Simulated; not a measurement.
# CuO: what the fields show

```
CELL_PARAMETERS angstrom
3.06704 0.00000 0.00000
-1.53352 2.65613 0.00000
0.00000 0.00000 17.22679
ATOMIC_POSITIONS crystal
Cu 0.00000 0.00000 0.00000
Cu 0.66667 0.33333 0.33333
Cu 0.33333 0.66667 0.66667
Cu 0.33333 0.66667 0.16667
Cu 0.00000 0.00000 0.50000
Cu 0.66667 0.33333 0.83333
O 0.00000 0.00000 0.10616
O 0.66667 0.33333 0.43950
O 0.33333 0.66667 0.77283
O 0.66667 0.33333 0.22717
O 0.33333 0.66667 0.56050
O 0.00000 0.00000 0.89384
```

Space group R-3m; started from the delafossite prototype, which need not be the ambient phase; computed pressure about −5 GPa in this cell; computed without spin polarisation.

These are results of an electronic-structure code, DFT PBE, scalar-relativistic, plane waves, PAW, not measurements.

The density is the valence pseudo-density of a PAW calculation; it isn't the true density close to the nuclei.

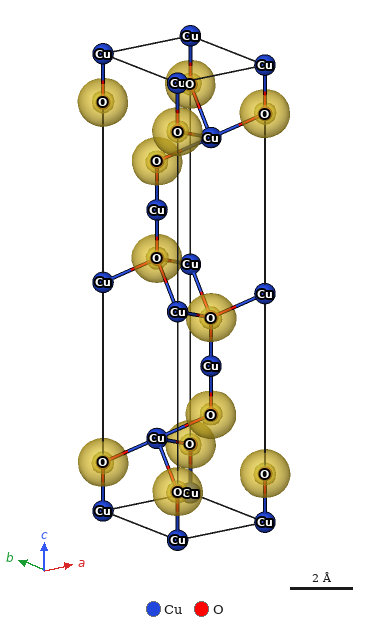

Figure 1. Isosurface of the ELF at 0.7 (yellow), seen at an oblique angle. Core shells and regions of very low density are left out. Sticks mark near contacts.

**Identify the bonds, lone pairs and shells in this picture.**

At this value the surface marks out six regions wrapped around O (the valence shell of each), counted in one cell of 12 atoms. Regions shared between cells count once. Profiles from the grid: Cu–O (1.83 Å): the ELF peaks at about 0.85 in the valence shell of O, 0.6 Å from its nucleus, and is about 0.25 at the midpoint: no localised pair shows between them. Cu–O (2.05 Å): the ELF peaks at about 0.85 in the valence shell of O, 0.6 Å from its nucleus, and is about 0.20 at the midpoint: no localised pair shows between them.

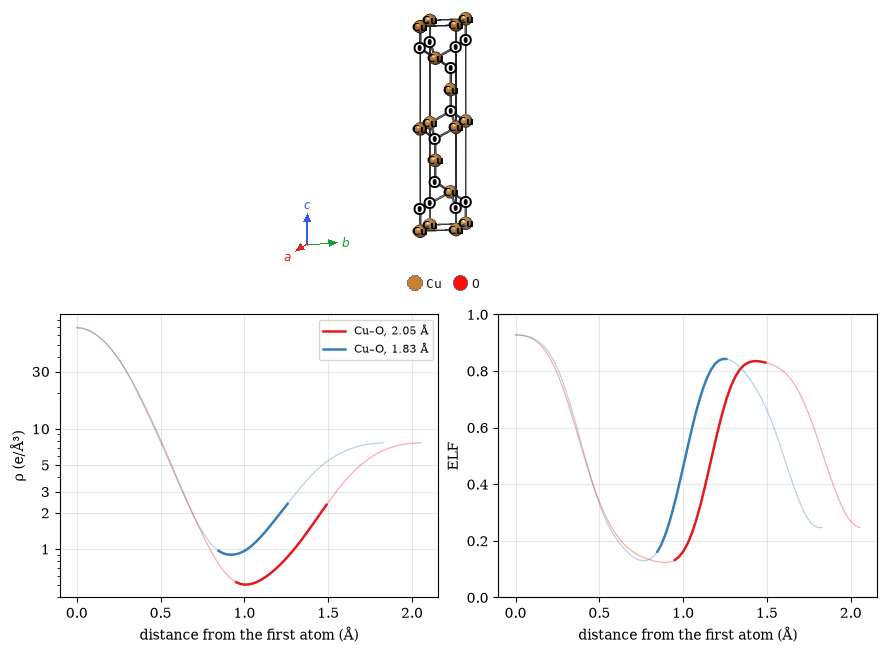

Figure 2. Valence electron density and ELF along straight lines between neighbouring atoms. Thin, pale parts lie inside the atomic spheres. The structure is drawn too.

**Compare the contacts.**

Cu–O (2.05 Å): ρ is about 0.51 e/Å³ halfway; the ELF peaks at about 0.85 in the valence shell of O, 0.6 Å from its nucleus, and is about 0.20 at the midpoint (no shared electron pair shows on this line).
Cu–O (1.83 Å): ρ at the midpoint is about 0.9 e/Å³; the ELF peaks at about 0.85 in the valence shell of O, 0.6 Å from its nucleus, and is about 0.25 at the midpoint: no shared electron pair shows on this line.

**Does the calculation give a band gap?**

It has no gap at the Fermi level in this calculation; for some compounds with open d or f shells that is a failure of the functional, or of the magnetic order tried, and not a property.

Cost: the PBE single point behind this (4 atoms in its input) took 54 s of wall time on one thread of Arm Neoverse V1, with a peak memory of 0.76 GiB. Command: `dft run input.yaml --threads 1 --pin off --max-ram 2560MiB --backend cpu --events-out ev --progress --plain --runs-dir out`. The host was shared with other jobs. The program was a development build.
